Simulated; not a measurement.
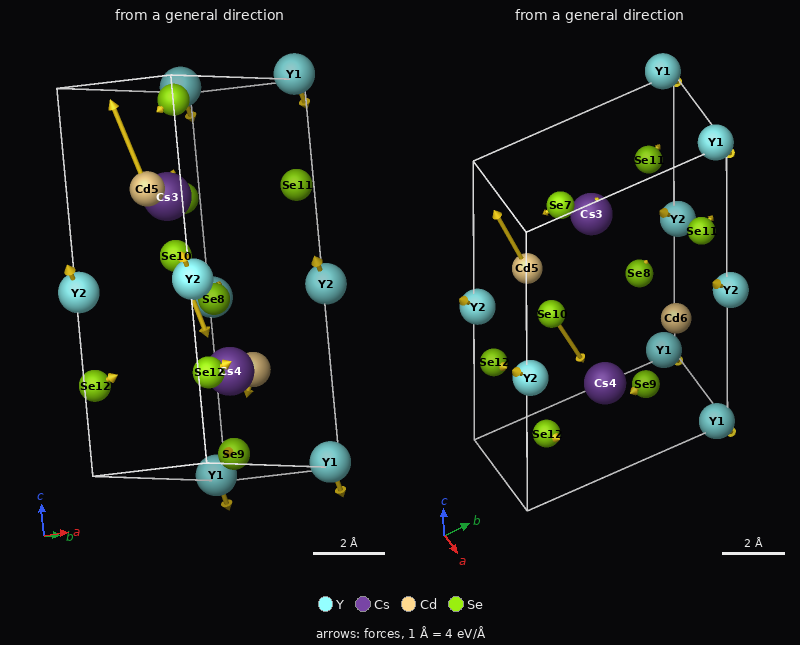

Spheres-only drawing of the structure, looking from two general directions. One cell (the run's own, in a reduced setting) is framed, with atoms on its boundary repeated. The arrows are the computed forces on the atoms.

System: CsYCdSe$_{3}$. Run with an electronic-structure code, DFT, PAW plane waves, r2SCAN and these settings: 500 eV cutoff, k-points about 0.38 Å⁻¹ apart, Fermi-Dirac smearing of 0.035 eV, no spin polarisation.

### Judging by the arrows, is the geometry relaxed?

No. The atoms still feel forces of up to about 9.4 eV/Å, far above a usual threshold of 0.01 to 0.03 eV/Å.

Note that this is a generated cell, made by putting these elements into a known structure type (the compound may or may not exist in this form), with the atoms shaken, and that it hasn't been relaxed. The program was used for an electronic-structure calculation on it.

Time and hardware: the run behind this (12 atoms in its input) took 2.4 min (wall time) on one thread (processor not recorded). The program was a development build.
